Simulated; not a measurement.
## Electronic structure of Zn4SiN in real space

Input file:

```
crystal:
  lattice:
    - [0.0, 3.48926162, 3.48926162]
    - [3.48926162, 0.0, 3.48926162]
    - [3.48926162, 3.48926162, 0.0]
  atoms:
    - { symbol: Zn, position: [0.62514974, 0.62514974, 0.12455079] }
    - { symbol: Zn, position: [0.62514974, 0.62514974, 0.62514974] }
    - { symbol: Zn, position: [0.12455079, 0.62514974, 0.62514974] }
    - { symbol: Zn, position: [0.62514974, 0.12455079, 0.62514974] }
    - { symbol: Si, position: [0.0, 0.0, 0.0] }
    - { symbol: "N", position: [0.25, 0.25, 0.25], spin: 1.23 }
basis:
  ecutwfc: 420
kpoints:
  mp_grid: { grid: [10, 10, 10] }
hamiltonian:
  xc: pbe
scf:
  occupations: { method: gaussian, width: 0.1 }
output:
  forces: true
  stress: true
  eigenvalues: true
  populations: true
  write_density: true
  write_potential: true
  elf: true
  volumetric_format: npy
magnetization:
  spin_polarized: true
relax:
  adjacent_minimum: "off"
  f_tol: 0.01
  max_steps: 80
  cell: { stress_tol: 0.05 }
```

Launched as:

```sh
dft run input.yaml --threads 1 --pin off --max-ram 2560MiB --backend cpu --events-out ev --progress --plain --runs-dir out
```

Below, planes, directions and counts refer to the conventional cell (a = 7.07 Å, b = 7.07 Å, c = 7.07 Å, α = 90.00°, β = 90.00°, γ = 90.00°).

The fields are those of the run's last geometry, not of the input's.

Space group F-43m; a structure generated by program, which may or may not match a known phase; spin-polarised.

Level of theory: DFT PBE, scalar-relativistic, plane waves, PAW.

In a PAW calculation such maps are meaningful between the atoms, not at the nuclei.

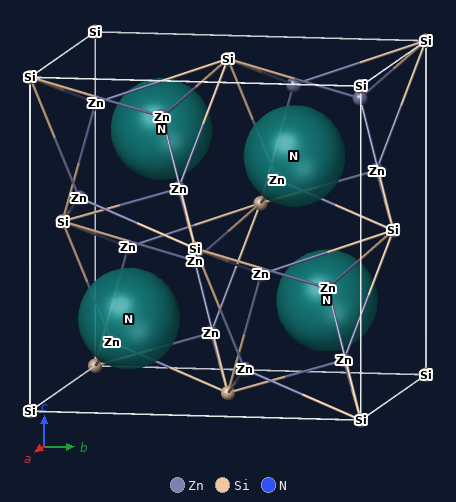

Figure 1. Isosurface of the spin density at +0.04 e/Å³ (teal), seen slightly off an axis. Sticks mark near contacts.

### Which atoms carry the moments, and with what signs?

The largest spin moments sit on N: +1.1 μB (×4) in one cell of 24 atoms: parallel main moments, as they must be, since the calculation's own cell holds one magnetic site. The cell of the calculation (6 atoms) carries 1.1 μB of net spin moment.

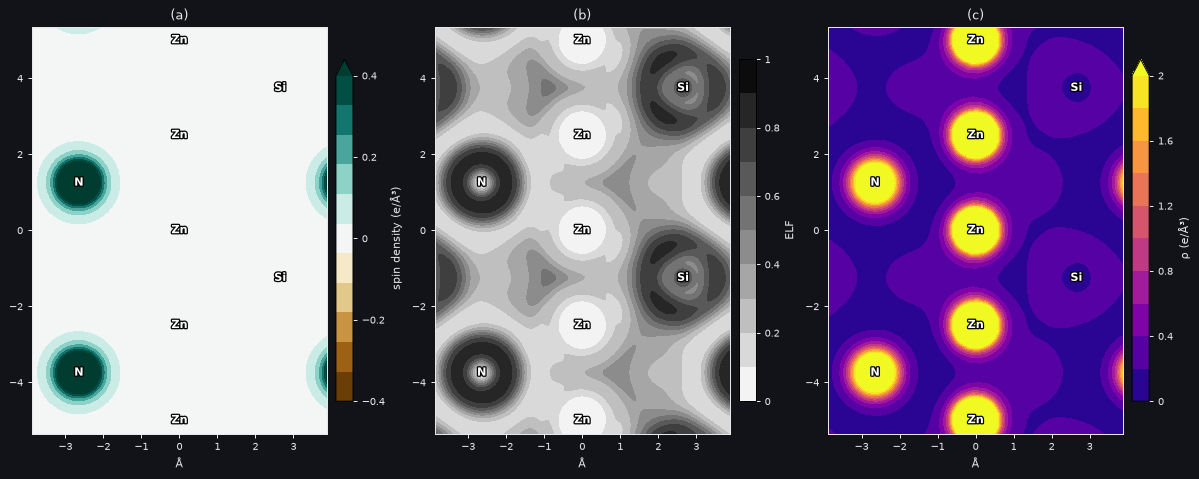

Figure 2. (a) spin density (up minus down); (b) electron localisation function; (c) valence electron density on the (110) plane of the conventional cell.

### Interpret the plot.

The section cuts through Zn, Si and N sites. Zn–N (2.93 Å): ρ at the midpoint is about 0.12 e/Å³; the ELF is about 0.15 at the midpoint: no shared electron pair shows on this line. Zn–Si (2.93 Å): ρ at the midpoint is about 0.19 e/Å³; the ELF peaks at about 0.80 in the valence shell of Si, 0.9 Å from its nucleus, and drops to about 0.20 between the two atoms. Between the atoms the lowest density in this plane is 0.07 e/Å³.

### Does the calculation give a band gap?

It is metallic or semimetallic at this level of theory: no gap opens.

Run time: the PBE cell relaxation behind this (6 atoms in its input) took 98 s (wall time) on one thread of Intel Xeon 6975P-C (Granite Rapids), with a peak memory of 0.56 GiB. The host was shared, so the time is rough. The program was a development build.
